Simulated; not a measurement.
System: Mo, space group P6/mmm (No. 191).

The given structure:
```cif
data_structure
_symmetry_space_group_name_H-M 'P 1'
_symmetry_Int_Tables_number 1
_cell_length_a 4.6204
_cell_length_b 4.6204
_cell_length_c 2.5359
_cell_angle_alpha 90.000
_cell_angle_beta 90.000
_cell_angle_gamma 120.000
_cell_volume 46.88
loop_
_atom_site_label
_atom_site_type_symbol
_atom_site_fract_x
_atom_site_fract_y
_atom_site_fract_z
_atom_site_occupancy
Mo1 Mo 0.00000 0.00000 0.00000 1
Mo2 Mo 0.33333 0.66667 0.50000 1
Mo3 Mo 0.66667 0.33333 0.50000 1
```

Input of one of the runs behind the figure:
```
crystal:
  lattice:
    - [4.5579942565, 0.0, 0.0]
    - [-2.2789971283, 3.9473388164, 0.0]
    - [0.0, 0.0, 2.5015783142]
  atoms:
    - { symbol: Mo, position: [0.0, 0.0, 0.0] }
    - { symbol: Mo, position: [0.3333333333, 0.6666666667, 0.5] }
    - { symbol: Mo, position: [0.6666666667, 0.3333333333, 0.5] }
hamiltonian:
  xc: pbesol
  pseudopotentials:
    kind: paw
    paw:
      Mo: "pseudopotentials/Mo.paw"
basis:
  ecutwfc: 420
  fft_grid_basis: typed
kpoints:
  mp_grid: { grid: [9, 9, 14], shift: [0, 0, 0] }
magnetization:
  spin_polarized: false
scf:
  occupations: { method: fermi_dirac, width: 0.1 }
  lower_state_search: "off"
output:
  stress: true
```

How it was computed, with an electronic-structure code: plane-wave DFT, scalar-relativistic PAW made under PBE with cores redone for the functional, no dispersion; the given relaxed cell is scaled uniformly, energy at zero smearing counts from the unscaled cell, pressure at the given Fermi-Dirac smearing is positive in compression. Level: PBEsol, no spin polarisation.

```
       setting   value
   wave cutoff  420 eV
smearing width  0.1 eV
        k mesh  9×9×14
```

V(given) is 15.63 Å³/atom.

Describe the result: the energy change per atom and pressure against V/V(given). The V/V(given) takes the values 0.88, 0.92, 0.96, 1.00, 1.04, 1.08, 1.12.

A third-order Birch–Murnaghan fit gives V0 = 15.62 Å³/atom, B0 = 257 GPa and B′ = 4.1. The energy change per atom is 222 meV at V/V(given) 0.88 and 150 meV at 1.12; the lowest computed point is at V/V(given) 1.00 (0 meV). The pressure falls from 42.69 GPa at V/V(given) 0.88 to −22.86 GPa at 1.12, and changes sign near 1.00.

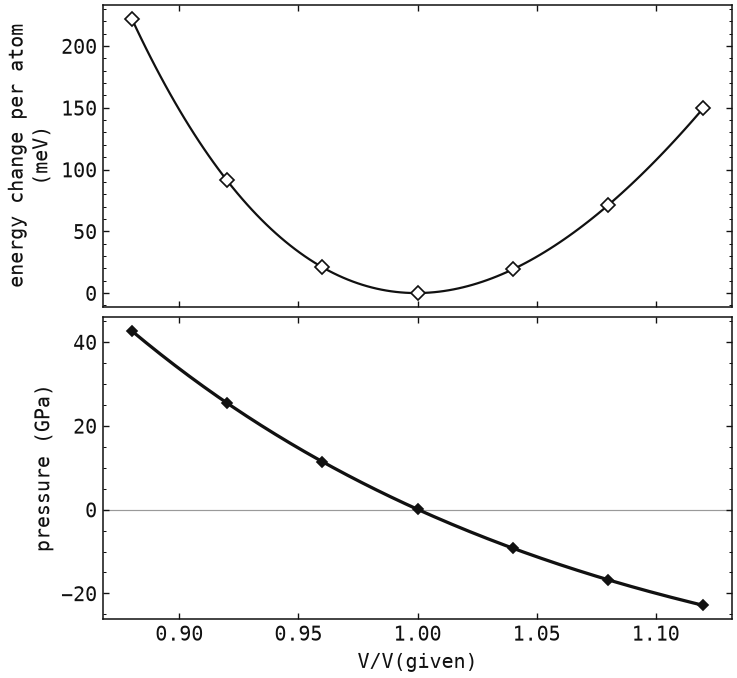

Cost: 7 timed runs behind this (PBEsol equation of state; inputs of 3 atoms) took 3.2 to 4.9 s of wall time each (median 3.4 s), on 2 threads (processor not recorded). The program was a development build.
